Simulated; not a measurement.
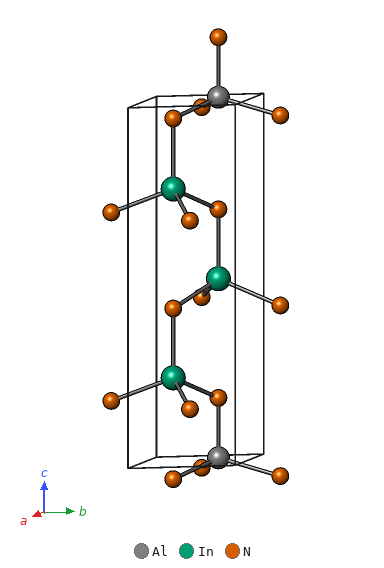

The image is a ball-and-stick drawing of a crystal, viewed slightly off an axis. The wireframe shows the conventional unit cell. A few atoms beyond the faces are included.

AlIn3N4, space group P3m1 (No. 156), a = 3.43 Å, b = 3.43 Å, c = 11.21 Å, α = 90.00°, β = 90.00°, γ = 120.00°.

Setup: difference of finished runs, DFT, r2SCAN, plane waves, PAW; a cutoff energy of 500 eV.

**Is the electronic structure metallic or gapped?**

A semiconductor at this level, with a gap of 0.59 eV.

Starting structure: a structure type filled with these elements by a generator (whether the compound takes this form wasn't checked). Earlier steps of the study may have refined or changed the cell and positions. A calculation with the program used it as input.
